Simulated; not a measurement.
LuSeF (6 atoms in the cell), run with an electronic-structure code.

```
crystal:
  lattice:
    - [4.073083, 0.0, 0.0]
    - [-2.036541, 3.527399, 0.0]
    - [-2.036541, 1.1758, 8.413089]
  atoms:
    - { symbol: Se, position: [0.3911, 0.6089, 0.1733] }
    - { symbol: Se, position: [0.6089, 0.3911, 0.8267] }
    - { symbol: Lu, position: [0.5, 0.5, 0.5] }
    - { symbol: F, position: [0.1673, 0.8327, 0.5019] }
    - { symbol: F, position: [0.8327, 0.1673, 0.4981] }
    - { symbol: Lu, position: [0.0, 0.0, 0.0] }
  symmetry: { tolerance: 0.0003 }
kpoints:
  mp_grid: { grid: [5, 5, 5], shift: [0, 0, 0] }
magnetization:
  spin_polarized: false
scf:
  occupations: { method: fixed }
  max_iter: 75
hamiltonian:
  pseudopotentials: { kind: paw }
  xc: pbe
basis:
  ecutwfc: 420
output:
  forces: true
  stress: true
  eigenvalues: true
```

Launched with:
```bash
dft run input.yaml --threads 1 --pin off --max-ram 2560MiB --backend cpu --events-out ev --progress --plain --runs-dir out
```

How does the iteration go?

Answer. The run converged; it took 8 iterations. The residual falls at every step. From the first spectrum the program read the system as an insulator and chose the Resta preconditioner. The input holds an odd setting (fixed occupations whatever the gap), but it does no harm here: the energy lies within 1 meV per atom of a run with usual settings.

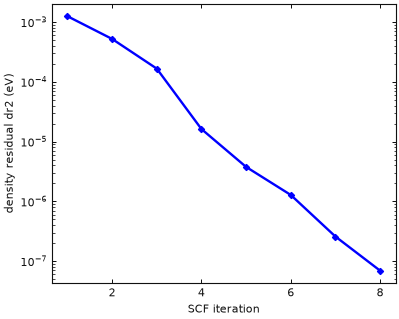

SCF iterations of a calculation: density residual dr2. The starting density is a sum of atomic densities corrected by a trained network.

Of two timed runs behind this (inputs of 6 atoms), the shorter took 5.1 s of wall time and the longer 7.7 s, on one thread (processor not recorded). The program was a development build.
